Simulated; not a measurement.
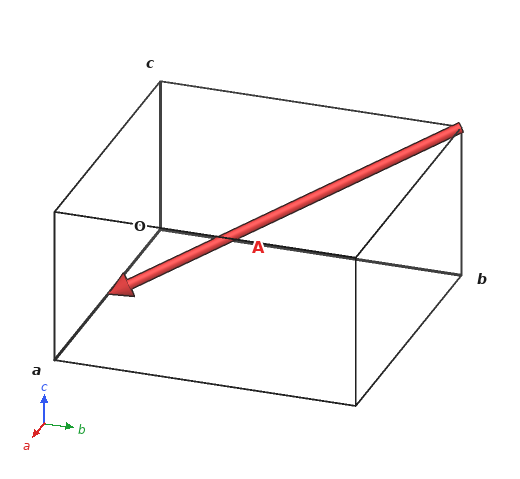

The arrow starts at a corner of the unit cell and ends on its surface; where a tip isn't a corner, dashed lines run from it parallel to the axes. Crystal: Al, the end point of a relaxation with the program, DFT PBEsol, scalar-relativistic, plane waves, PAW; the starting structure was generated, so it need not be a known form of this composition. Geometry calculated from the standardised cell; symmetry tolerance 0.002 Å.

a = 5.262 Å, b = 5.262 Å, c = 2.712 Å, α = 90.00°, β = 90.00°, γ = 90.00°.

> Give [uvw] of the arrow.

Arrow A runs from (0, 1, 1) to (1/2, 0, 0), so [1 −2 −2].

> How long is the vector ua + vb + wc?

12.957 Å.

> In I4_1/amd (No. 141, origin choice 1), how many directions are equivalent to A (Laue class 4/mmm, both senses counted)?

16.

Cost: the PBEsol cell relaxation behind this (2 atoms in its input) needed 22 s of wall time on one thread (processor not recorded). The program was a development build.
